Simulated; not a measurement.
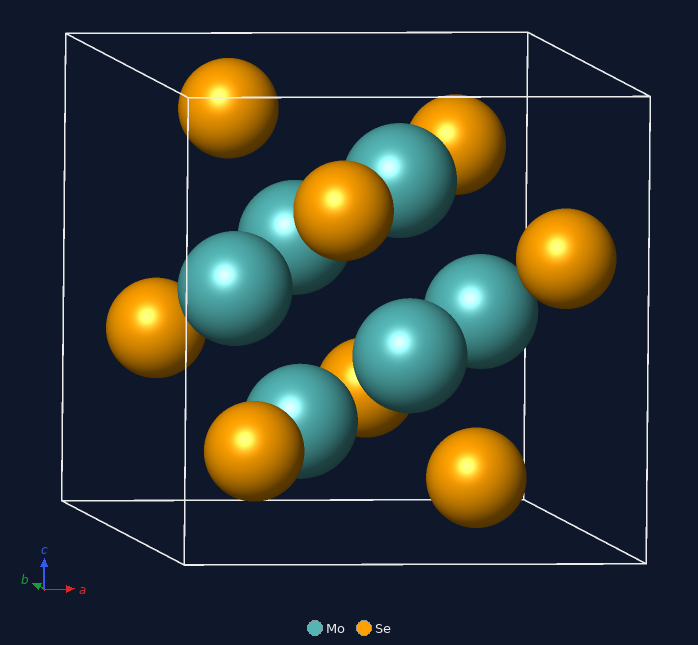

The crystal in a spheres-only representation, seen slightly off an axis. The lines enclose the simulation cell; boundary atoms appear with their images.

```xyz
14
Lattice="4.8106 2.7713 3.7510 -4.8065 2.7800 3.7393 0.0096 -5.5499 3.7440" Properties=species:S:1:pos:R:3 pbc="T T T"
Mo   -0.9931   -1.1640    4.4085
Mo    1.4946   -0.1128    4.4967
Mo   -0.7686    1.3772    4.4379
Mo    1.0205    1.2546    6.8677
Mo   -1.6051    0.0844    6.7746
Mo    0.6110   -1.3382    6.7161
Se    1.1554   -2.6820    4.6774
Se    1.7065    2.3360    4.6492
Se   -2.9385    0.2008    4.8058
Se   -1.1353    2.6416    6.4941
Se   -1.7568   -2.5274    6.6007
Se    3.0758   -0.2803    6.5792
Se   -0.0479   -0.0009    2.3885
Se    0.0102    0.0111    8.8748
```

Theory: DFT, PAW plane waves, PBE. Numerical settings: E_cut = 420 eV, a 3×3×3 sampling of the Brillouin zone, Fermi-Dirac smearing of 0.1 eV, no spin polarisation.

What does a Bader analysis give?

Answer. Mo +0.75 to +0.82 e; Se -0.63 to -0.52 e.

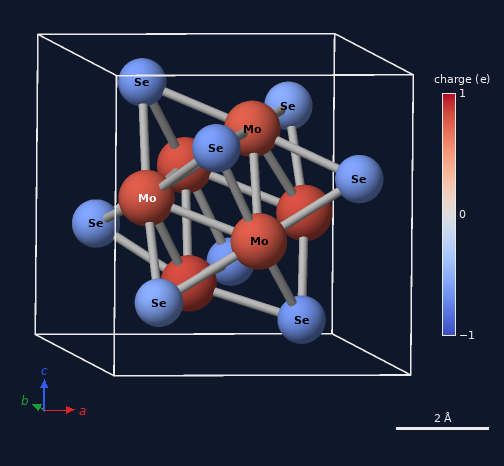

The atoms coloured by those charges.

Shown is a known structure type with the cell strained and the atoms shaken on purpose, as it stood before any relaxation. A calculation with the program used it as input.

At this level of theory the cell isn't at rest (force components up to 2.8 eV/Å), so its distances can differ from those at equilibrium, the more so the softer the solid.

Timing: the run behind this (14 atoms in its input) needed 1.8 min on 2 threads (processor not recorded). The program was a development build.
